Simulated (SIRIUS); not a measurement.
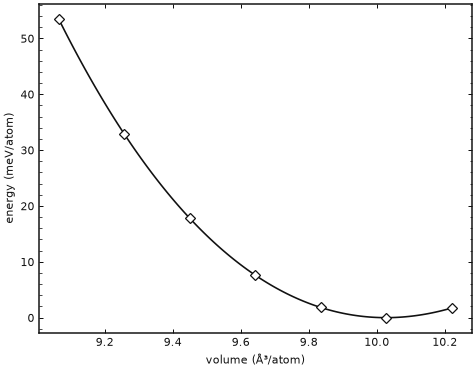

The figure shows the energy against volume for CuO, space group P-6m2 (No. 187) (cell built by us, not taken from a database).

The given structure:
```cif
data_structure
_symmetry_space_group_name_H-M 'P 1'
_symmetry_Int_Tables_number 1
_cell_length_a 2.8363
_cell_length_b 2.8363
_cell_length_c 2.7681
_cell_angle_alpha 90.000
_cell_angle_beta 90.000
_cell_angle_gamma 120.000
_cell_volume 19.29
loop_
_atom_site_label
_atom_site_type_symbol
_atom_site_fract_x
_atom_site_fract_y
_atom_site_fract_z
_atom_site_occupancy
Cu1 Cu 0.00000 0.00000 0.00000 1
O1 O 0.66667 0.33333 0.50000 1
```

Computed with SIRIUS 7.12.0: all-electron LAPW DFT, no spin polarisation; energies at scaled volumes of the given cell, shape and fractions fixed, counted from the fit's minimum, third-order Birch-Murnaghan fit. Level: BLYP.

- k mesh: 6×6×5
- occupations: Fermi–Dirac
- smearing width: 0.05 eV
- potentials: all electron FP LAPW
- program settings: basis apw+lo standard, gk cutoff 4.62 1/bohr, pw cutoff 24 1/bohr

This calculation gives: equilibrium volume 10.03 Å³/atom and bulk modulus 154 GPa.

Now the level changes from BLYP to revPBE. What happens?

The equilibrium volume falls from 10.03 to 9.83 Å³/atom (−2.0 %) and the bulk modulus rises from 154 to 159 GPa (+3.2 %).

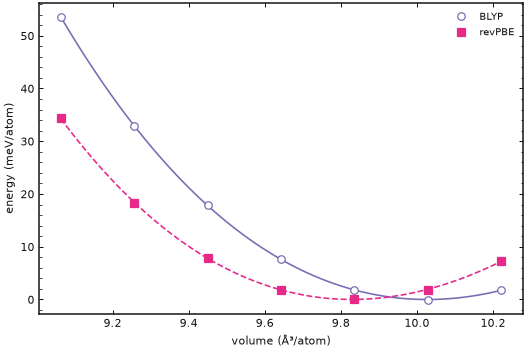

The two results together.

For both, limits of the calculation: coarse k mesh; the atomic fractions, and in a volume scan the shape, are frozen while scaling, which makes layered, chain and framework solids too stiff.

V0 and the bulk modulus come from third-order Birch–Murnaghan fits.

Wall-clock times with 2 atoms in the input: BLYP equation of state, 3.2 min; revPBE equation of state, 3.5 min. They ran on 2 threads of Arm Neoverse V2. The times give a sense of scale, and aren't a controlled comparison. The hosts were shared with other jobs, which can slow a run.
